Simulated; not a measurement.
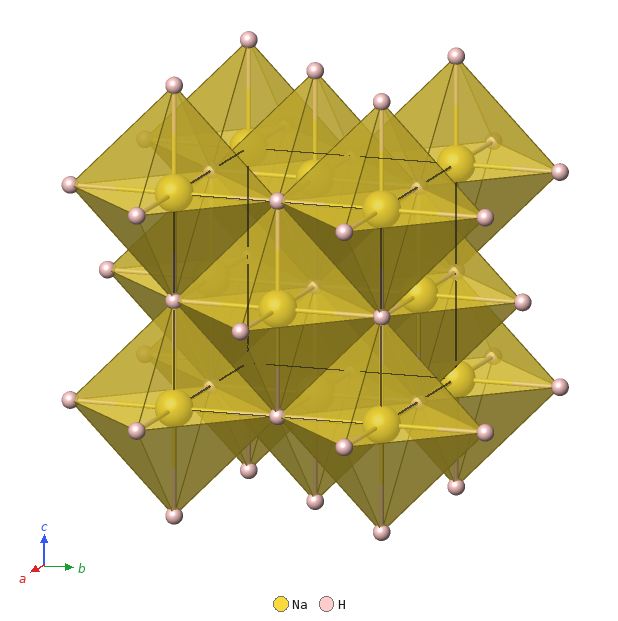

Drawn in the polyhedral manner and seen slightly off an axis. The conventional unit cell is drawn as a box. Some atoms of the next cells are drawn as well.

NaH, rock salt (NaCl type), space group Fm-3m (No. 225), a = 4.795 Å, b = 4.795 Å, c = 4.795 Å, α = 90.00°, β = 90.00°, γ = 90.00°. Its origin is a structure type filled with these elements by a generator (whether the compound takes this form wasn't checked). Earlier steps of the study, as a rule a relaxation of our own, may have changed the cell and positions, so they can lie some per cent off the listed ones. A calculation with the program used it as input.

This one geometry was computed with an electronic-structure code (DFT, plane waves, PAW) at four levels of theory: r2SCAN, PBE0, PBE and HSE06. It was relaxed beforehand with r2SCAN.

### How does the band gap change with the level of theory?

PBE: a gap of 3.80 eV, indirect; r2SCAN: a gap of 4.40 eV, indirect; HSE06: a gap of 4.85 eV, indirect; PBE0: a gap of 5.58 eV, indirect.

### Collect the results in a table.

| level | cutoff (eV) | k-mesh of the run's cell | gap (eV) | pressure (GPa) |
| --- | --- | --- | --- | --- |
| r2SCAN | 500 | 10×10×10 | 4.40 | 0.0 |
| PBE0 | 420 | 6×6×6 | 5.58 | 0.2 |
| PBE | 420 | 10×10×10 | 3.80 | 0.6 |
| HSE06 | 420 | 6×6×6 | 4.85 | 0.2 |

Gaps are taken on the k-mesh, the band path or extra points of each run.

Wall time of the runs with 2 atoms in the input: PBE band structure, 1.2 s; r2SCAN single point, 2.8 s; HSE06 single point, 22 s; PBE0 single point, 22 s. They ran on 2 threads of Arm Neoverse N1. The times give a sense of scale, and aren't a controlled comparison. The hosts were shared, so the times are rough. The program was a development build.
